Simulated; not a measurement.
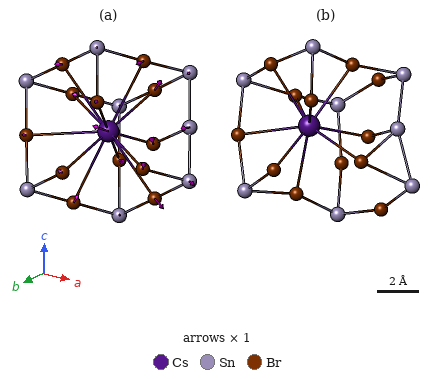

The structure of a defect cell of composition Cs8Sn9Br24 before (left) and after (right) a relaxation, at one scale. The purple arrows give the displacements, at their true length.

A ball-and-stick model of the atoms within 5.0 Å of the atom that moves most (axes of the cell of the calculation), seen from a free direction.

Computed with an electronic-structure code, DFT, PBEsol, PAW, plane waves. (plane-wave cutoff 420 eV; k-point mesh 1 × 1 × 1; mesh shifted by (0.25, 0.25, 0.25); no spin polarisation; atoms relaxed in a fixed cell; force threshold 0.03 eV/Å; at most 80 steps)

What changed between the two?

Answer. The energy falls by 3.629 eV per cell of the calculation in 18 geometry steps. Largest force component: 2.6 eV/Å at the start, 0.017 eV/Å at the end. The largest move is that of a Cs atom, 1.00 Å along −a. Largest moves by element: Cs 1.00 Å, Br 0.84 Å, Sn 0.77 Å. The cell stays as it was. Some distances before and after: Br–Cs 4.078 → 5.607 Å, Br–Cs 4.034 → 5.553 Å, Br–Cs 4.024 → 5.273 Å, Br–Sn 4.109 → 2.874 Å. Near contacts open: Br–Cs (4.02 → 5.27 Å), Br–Cs (4.03 → 5.55 Å), Br–Cs (4.08 → 5.61 Å). Bond angles that change, for instance: Sn–Sn–Sn 179.7° → 147.4°, Sn–Sn–Br 90.2° → 76.6°, Sn–Sn–Br 89.6° → 93.1°.

Run time: the PBEsol relaxation behind this (41 atoms in its input) took 3.1 min on 7 threads of Arm Neoverse V2. The command was `dft run in.yaml --threads 7 --pin off --max-ram 13300MiB --runs-dir r --events-out ev --progress --plain`. The host was shared, and the program was a development build.
